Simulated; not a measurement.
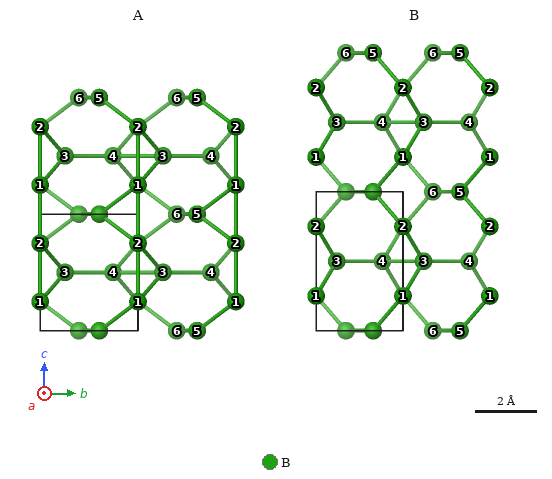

Two geometries of solid B (a generated structure, set up in P4_2/m) (coarse preliminary run), drawn at one scale. One is the start of a relaxation, the other its converged end. Style: ball-and-stick. Shown: the cell of the calculation, repeated 1 × 2 × 2 with one cell outlined, along the a axis.

Level of theory: DFT PBE, scalar-relativistic, plane waves, PAW. Settings: plane-wave cutoff 420 eV; k-point mesh 6 × 6 × 4; occupations gaussian; smearing width 0.1 eV; no spin polarisation; cell and atoms relaxed; force threshold 0.04 eV/Å; at most 70 steps.

Question: Which geometry has the lower energy?

Answer: Structure A is the relaxed one. After 8 accepted moves (11 points after the start) the energy has fallen by 509 meV per atom. Largest force component: 3.6 eV/Å at the start, 0.0042 eV/Å at the end. The pressure goes from 53.77 to 0.03 GPa. The line search rejected the trial step at point 5 of the run, counted from 0. The SCF was repeated twice at an unchanged geometry on a basis and grid sized afresh for the cell, which shifted the energy by 8.6 meV per atom at most. The largest moves relative to the cell, 0.18 Å, are those of B3, B4, B5 and B6. B3 goes along [−3 1 0]. Cell: a = b 2.886 → 3.252 Å (+12.7 %), c 4.619 → 3.875 Å (−16.1 %). Volume +6.5 %. Among the contacts that change: B1–B2 2.309 → 1.937 Å, B3–B5 2.626 → 2.293 Å, B3–B4 1.639 → 1.794 Å, B1–B3 1.668 → 1.810 Å. Bond angles that change, for instance: B1–B3–B2 87.6° → 64.7°, B3–B1–B4 92.4° → 115.3°, B4–B3–B4 115.7° → 134.4°. The space group stays P4_2/m (No. 84). Cost: 45 s on 1 thread of Intel(R) Xeon(R) Processor @ 2.50GHz (Skylake/Cascade Lake), on a shared host, peak memory 0.33 GiB.
